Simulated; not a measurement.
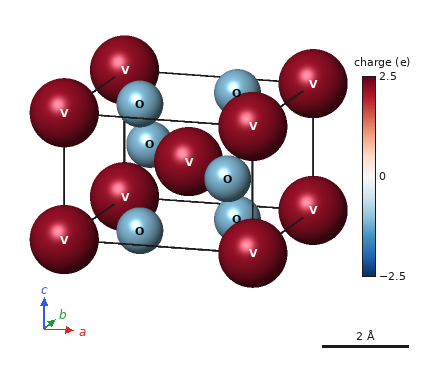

Shown here is a spheres-only view of the crystal, taken slightly off an axis. The simulation cell is outlined; an atom on or near a face, edge or corner is repeated at each equivalent position. The atoms of this VO₂ cell are coloured by their Bader charge.

Setup: DFT, PAW plane waves, PBE+U; a plane-wave cutoff of 420 eV, k-points on a 5×5×8 grid, Fermi-Dirac smearing of 0.1 eV, U_eff = 1.87 eV on V d, collinear spins. The state is ferromagnetic. The pressure of the cell is -14 GPa.

Summarise the charge transfer.

Most positive: V; most negative: O. Charges: about V +2.2 e; O -1.1 e.

Shown is a generated cell, made by putting these elements into a known structure type (the compound may or may not exist in this form), as it stood before any relaxation. A calculation with the program used it as input.

At this level of theory the cell isn't at rest (stretched, at -14 GPa), so its distances can differ from those at equilibrium, the more so the softer the solid, and its magnetic state may change on relaxation.

Cost: the run behind this (6 atoms in its input) took 45 s on one thread (processor not recorded). The program was a development build.
